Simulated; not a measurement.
**What a change does: band-structure calculation on ZnSe**

System: ZnSe (Pm-3m, 2 atoms in the cell).
Method of the first run: DFT, PBE, PAW with the program's default frozen-core files, scalar-relativistic, no spin polarisation.

Text and figures count atoms from 1; the logs count them from 0 in places.

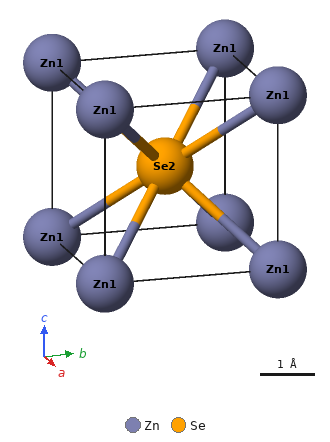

The structure as given in the input (ball-and-stick view of the cell of the calculation, seen slightly off an axis; atoms are numbered from 1 in the order of the input).

**Input file, the first run**
```yaml
crystal:
  lattice:
    - [3.353310173, 0.0, 0.0]
    - [0.0, 3.353310173, 0.0]
    - [0.0, 0.0, 3.353310173]
  atoms:
    - { symbol: Zn, position: [0.0, 0.0, 0.0] }
    - { symbol: Se, position: [0.5, 0.5, 0.5] }
kpoints:
  mp_grid: { grid: [15, 15, 15] }
  band_path:
    path:
      - [0.0, 0.0, 0.0]
      - [0.0, 0.5, 0.0]
      - [0.5, 0.5, 0.0]
      - [0.0, 0.0, 0.0]
      - [0.5, 0.5, 0.5]
      - [0.0, 0.5, 0.0]
      - [0.5, 0.5, 0.5]
      - [0.5, 0.5, 0.0]
    npoints: 8
scf:
  occupations: { method: fermi_dirac, width: 0.08 }
hamiltonian:
  xc: pbe
  pseudopotentials: { kind: paw }
output:
  forces: true
  stress: true
  eigenvalues: true
  populations: true
  dos: { projected: true, de: 0.2, e_range: [-14, 8] }
```

Command:
```bash
dft run input.yaml --threads 1 --pin off --max-ram 2048MiB --backend cpu --events-out ev --progress --plain --runs-dir out
```

Hardware: 1 thread of Arm Neoverse V1, 112 GiB of memory available, shared host.

**Output, shortened to warnings, some set-up lines, iterations and results (the first run)**
```
Basis set: ecut = 420 eV, 739 PW (Γ), exchange–correlation on 48×48×48 points (8 copies of the dense FFT grid, shifted against one another)
Symmetry: 48 space group operations
k-points: 120 of 3375
Initial density: superposition of atomic densities (neutral atoms: chi_scale 0, normalization atom), corrected by the library's trained network
[...]
SCF iter   1: F=—  HF=-8787.858250 eV  |F-HF|=—  |Δ(HF+E_count)|=         —  Δρ=1.26e-3  dr2=4.55e-4  ethr=1.77e-3  ⟨swp⟩=5.3  Hψ=10043  notcnv=0
SCF iter   2: F=—  HF=-8787.858138 eV  |F-HF|=—  |Δ(HF+E_count)|=   1.12e-4  Δρ=8.27e-4  dr2=1.20e-4  ethr=1.62e-6  ⟨swp⟩=2.1  Hψ=4222  notcnv=0
SCF iter   3: F=—  HF=-8787.858137 eV  |F-HF|=—  |Δ(HF+E_count)|=   1.47e-6  Δρ=4.20e-4  dr2=3.89e-5  ethr=4.30e-7  ⟨swp⟩=2.0  Hψ=2793  notcnv=0
SCF iter   4: F=—  HF=-8787.858169 eV  |F-HF|=—  |Δ(HF+E_count)|=   3.21e-5  Δρ=5.81e-5  dr2=1.59e-6  ethr=1.39e-7  ⟨swp⟩=2.0  Hψ=3245  notcnv=0
SCF iter   5: F=—  HF=-8787.858169 eV  |F-HF|=—  |Δ(HF+E_count)|=   1.36e-7  Δρ=1.69e-5  dr2=1.07e-7  ethr=5.68e-9  ⟨swp⟩=2.3  Hψ=3444  notcnv=0
SCF iter   6: F=-8787.858169 eV  HF=-8787.858169 eV  |F-HF|=1.35e-8  |Δ(HF+E_count)|=   6.16e-9  Δρ=3.73e-6  dr2=5.54e-9  ethr=3.57e-10  ⟨swp⟩=4.2  Hψ=7721  notcnv=0
SCF 1 converged in 6 iterations: F = -8787.858169 eV  dr2 = 5.54e-9
NSCF: frozen V_eff on 57 k-points
SCF converged after 6 iterations
Free energy (F): -8787.858169 eV
Harris-Foulkes:  -8787.858169 eV  (|F-HF|=1.35e-8)
Internal energy: -8787.829259 eV  (E = F + TS)
E sigma→0 (E₀):  -8787.843714 eV
Entropy (-TS):   -0.028910 eV (-14.455 meV/atom)
Fermi energy:    10.078081 eV
--- Per-component energies (eV) ---
  E_band       = -307.979082
  E_kinetic    = 248.175312
  E_local      = -3708.338790  (includes V_loc(G=0)·N_el)
  E_nonlocal   = 20.862998
  E_hartree    = 1731.088996
  E_xc         = -240.080281
  E_vxc        = -148.406063  (∫ρ·V_xc dr)
  E_paw        = -3741.596618  (= ΣΔE_a)
  E_vpaw       = -182.449161  (= ΣTr[D̂ρ^β])
  E_aug_tail   = -0.000927  (compensation charges beyond the density's cutoff)
  E_ewald      = -3097.939949
  E_smearing   = -0.028910  (= −TS)
  E_closure    = 0.000000  (closes the sum)
  Σ components = -8787.858169   (vs F -8787.858169, Δ=0.00e0)
--- Forces (eV/Å), atoms counted from 1 ---
  atom   1  Zn    -0.00000000     0.00000000     0.00000000
  atom   2  Se     0.00000000     0.00000000    -0.00000000
  max |Σ_I F_I| component: 1.57e-30 eV/Å
--- Stress (GPa, compression-positive) ---
       -0.003034       0.000000       0.000000
        0.000000      -0.003034       0.000000
       -0.000000       0.000000      -0.003034
  P = ⅓ Tr σ = -0.0030 GPa (-0.030 kbar)
--- Löwdin populations: 2 sites ---
  site symbol       q [e]
     0     Zn     11.0167
     1     Se     16.7573
  spilling = 0.008069 (of n_electrons = 28.000000)
```

For the second run the input was changed thus:
```diff
-  xc: pbe
+  xc: r2scan
-  dos: { projected: true, de: 0.2, e_range: [-14, 8] }
```

What does this change do to the results?

The total energies belong to different methods, so their difference says nothing on which is more stable or more accurate. The pressure goes from 0.00 to −1.40 GPa. The functional changes from PBE to r2SCAN. The SCF takes 7 iterations against 6. The default cutoff goes from 420 to 500 eV with the change. The plane waves at Γ go from 739 to 949. On the same kind of shared host the second run took about 2.9 times as long.

**Output, shortened to warnings, some set-up lines, iterations and results (the second run)**
```
Basis set: ecut = 500 eV, 949 PW (Γ), exchange–correlation on 100×100×100 points (64 copies of the dense FFT grid, shifted against one another)
Symmetry: 48 space group operations
k-points: 120 of 3375
Initial density: superposition of atomic densities (neutral atoms: chi_scale 0, normalization atom), corrected by the library's trained network
[...]
SCF iter   1: F=—  HF=-8803.526790 eV  |F-HF|=—  |Δ(HF+E_count)|=         —  Δρ=1.86e-2  dr2=8.67e-2  dr2_τ=2.77e-3  ethr=1.77e-3  ⟨swp⟩=5.1  Hψ=10298  notcnv=0
SCF iter   2: F=—  HF=-8803.522524 eV  |F-HF|=—  |Δ(HF+E_count)|=   4.27e-3  Δρ=6.11e-3  dr2=2.05e-2  dr2_τ=3.44e-4  ethr=3.09e-4  ⟨swp⟩=2.0  Hψ=4560  notcnv=0
SCF iter   3: F=—  HF=-8803.522534 eV  |F-HF|=—  |Δ(HF+E_count)|=   9.62e-6  Δρ=4.72e-3  dr2=6.11e-3  dr2_τ=2.19e-4  ethr=7.34e-5  ⟨swp⟩=2.0  Hψ=3676  notcnv=0
SCF iter   4: F=—  HF=-8803.521056 eV  |F-HF|=—  |Δ(HF+E_count)|=   1.48e-3  Δρ=1.17e-3  dr2=7.33e-4  dr2_τ=2.31e-5  ethr=2.18e-5  ⟨swp⟩=2.0  Hψ=3994  notcnv=0
SCF iter   5: F=—  HF=-8803.521007 eV  |F-HF|=—  |Δ(HF+E_count)|=   4.89e-5  Δρ=2.82e-4  dr2=1.54e-5  dr2_τ=6.71e-7  ethr=2.62e-6  ⟨swp⟩=2.1  Hψ=3204  notcnv=0
SCF iter   6: F=—  HF=-8803.521029 eV  |F-HF|=—  |Δ(HF+E_count)|=   2.17e-5  Δρ=9.74e-5  dr2=2.19e-6  dr2_τ=5.38e-8  ethr=5.51e-8  ⟨swp⟩=2.2  Hψ=3468  notcnv=0
SCF iter   7: F=-8803.521031 eV  HF=-8803.521031 eV  |F-HF|=3.68e-8  |Δ(HF+E_count)|=   2.02e-6  Δρ=1.21e-5  dr2=8.90e-8  dr2_τ=1.25e-9  ethr=3.57e-10  ⟨swp⟩=3.8  Hψ=10163  …
SCF 1 converged in 7 iterations: F = -8803.521031 eV  dr2 = 8.90e-8
NSCF: frozen V_eff on 57 k-points
SCF converged after 7 iterations
Free energy (F): -8803.521031 eV
Harris-Foulkes:  -8803.521031 eV  (|F-HF|=3.68e-8)
Internal energy: -8803.495020 eV  (E = F + TS)
E sigma→0 (E₀):  -8803.508026 eV
Entropy (-TS):   -0.026010 eV (-13.005 meV/atom)
Fermi energy:    9.985345 eV
--- Per-component energies (eV) ---
  E_band       = -324.152094
  E_kinetic    = 248.251595
  E_local      = -3717.340594  (includes V_loc(G=0)·N_el)
  E_nonlocal   = 25.415725
  E_hartree    = 1738.567693
  E_xc         = -220.568976
  E_vxc        = -156.694630  (∫ρ·V_xc dr)
  E_paw        = -3777.932848  (= ΣΔE_a)
  E_vpaw       = -208.675094  (= ΣTr[D̂ρ^β])
  E_aug_tail   = -0.000277  (compensation charges beyond the density's cutoff)
  E_vtau       = 7.764396  (kinetic-family band-sum trace: ∫τ·v_τ [+ j·A + Jᵃ·Aᵃ] dr)
  E_ewald      = -3097.939949
  E_core_change = -1.947389  (= ΣΔE_core)
  E_smearing   = -0.026010  (= −TS)
  E_closure    = -0.000000  (closes the sum)
  Σ components = -8803.521031   (vs F -8803.521031, Δ=0.00e0)
--- Forces (eV/Å), atoms counted from 1 ---
  atom   1  Zn    -0.00000000     0.00000000     0.00000000
  atom   2  Se     0.00000000     0.00000000     0.00000000
  max |Σ_I F_I| component: 1.35e-30 eV/Å
--- Stress (GPa, compression-positive) ---
       -1.398235      -0.000000       0.000000
       -0.000000      -1.398235       0.000000
        0.000000       0.000000      -1.398235
  P = ⅓ Tr σ = -1.3982 GPa (-13.982 kbar)
--- Löwdin populations: 2 sites ---
  site symbol       q [e]
     0     Zn     10.9365
     1     Se     16.8565
  spilling = 0.007391 (of n_electrons = 28.000000)
```

**The two runs side by side**

```tsv
quantity	the first run	the second run
outcome	converged	converged
free energy per atom (eV)	−4393.9291	−4401.7605
energy per atom, smearing taken to zero (eV)	−4393.9219	−4401.7540
pressure (GPa)	0.00	−1.40
largest force (eV/Å)	0.000	0.000
SCF iterations	6	7
irreducible k-points	120	120
plane waves at Γ	739	949
wall time (shared host)	6.2 s	18 s
```
